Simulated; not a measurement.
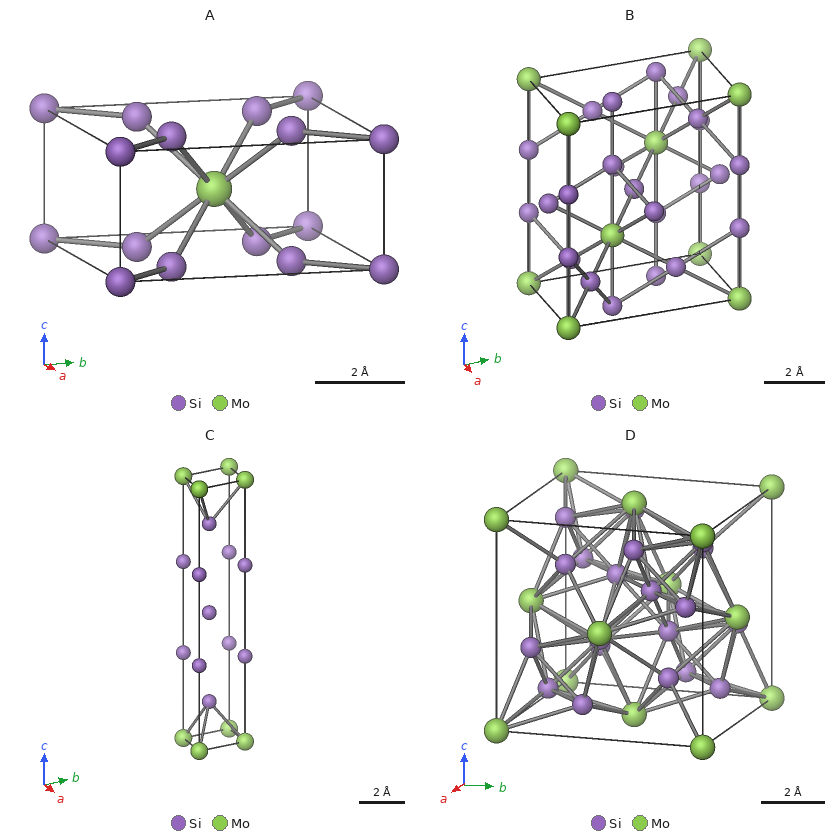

Four structures of Si₅Mo, each relaxed to rest (conventional cells in solid outline, small ones repeated, each panel with its own scale). Method: DFT PBE, scalar-relativistic, plane waves, PAW, without spin polarisation.

> Give the type and space group of each panel.

A: 6 atoms a cell on a primitive tetragonal lattice, P4/mmm; B: 18 atoms a cell on a rhombohedral (trigonal R) lattice, R-3m; C: 6 atoms a cell on a primitive hexagonal lattice, P-6m2; D: 24 atoms a cell on a face-centred cubic lattice, F-43m.

> Which of these is lowest in energy, and how far above it do the others lie?

C, then A (+97 meV/atom), D (+146 meV/atom) and B (+243 meV/atom), energies at zero smearing.

> Collect the results in a table.

| panel | structure | E − E(lowest) (meV/atom) | volume (Å³/atom) | gap (eV) |
| --- | --- | --- | --- | --- |
| C | P-6m2 | 0 | 14.8 | metal |
| A | P4/mmm | 97 | 19.0 | metal |
| D | F-43m | 146 | 14.1 | metal |
| B | R-3m | 243 | 19.3 | metal |

Some of these may be structure types tried for this composition rather than known phases, and the most stable form need not be among them. Gaps are taken on the k-mesh, the band path or extra points of each run.

Wall-clock times with 6 atoms in the input: PBE single point (2 runs), 63 to 72 s each; PBE cell relaxation (2 runs), 54 s to 6.4 min each. They ran on one thread of Intel Xeon at 2.7 GHz. This isn't a like-for-like benchmark. The hosts were shared, so the times are rough. The program was a development build.
